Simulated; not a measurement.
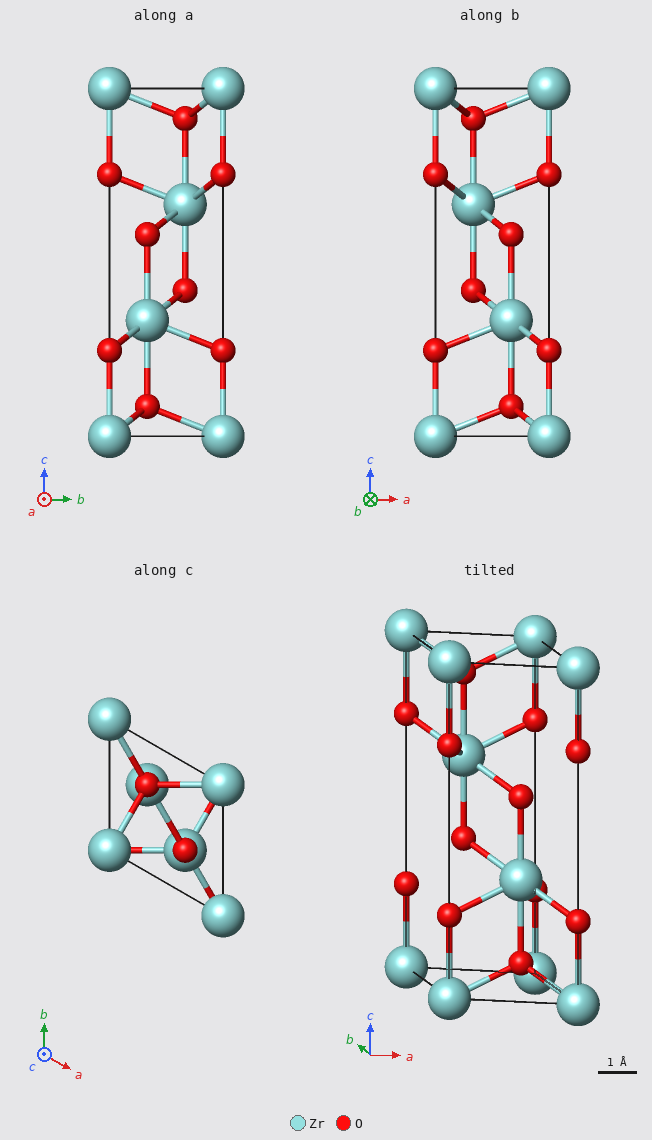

The figure gives a ball-and-stick picture of the atoms, viewed along the a axis, along the b axis, along the c axis and slightly off an axis. The parallelepiped is the conventional unit cell.

Lattice parameters: a = 3.4728 Å, b = 3.4728 Å, c = 9.2184 Å, α = 90.000°, β = 90.000°, γ = 120.000°.

### Write down what is shown as a CIF with its space group and independent sites, with free fractional coordinates to two decimals.

```cif
data_structure
_symmetry_space_group_name_H-M 'R -3 m :H'
_symmetry_Int_Tables_number 166
_cell_length_a 3.4728
_cell_length_b 3.4728
_cell_length_c 9.2184
_cell_angle_alpha 90.000
_cell_angle_beta 90.000
_cell_angle_gamma 120.000
_cell_volume 96.28
loop_
_atom_site_label
_atom_site_type_symbol
_atom_site_symmetry_multiplicity
_atom_site_Wyckoff_symbol
_atom_site_fract_x
_atom_site_fract_y
_atom_site_fract_z
_atom_site_occupancy
Zr1 Zr 3 a 0.00 0.00 0.00 1
O1 O 6 c 0.00 0.00 0.25 1
```

It goes back to a structure type filled with these elements by a generator (whether the compound takes this form wasn't checked). The cell was then strained or its atoms displaced on purpose. It went into a calculation with the program.

At this level of theory the cell isn't at rest (compressed, at 12 GPa), so its distances can differ from those at equilibrium, the more so the softer the solid.

Timing: the PBE single point behind this (3 atoms in its input) took 0.73 s (wall time) on 4 threads (processor not recorded). Command: `dft run input.yaml --threads 4 --pin off --max-ram 3686MiB --backend cpu --events-out ev --progress --plain --runs-dir out`. The program was a development build.
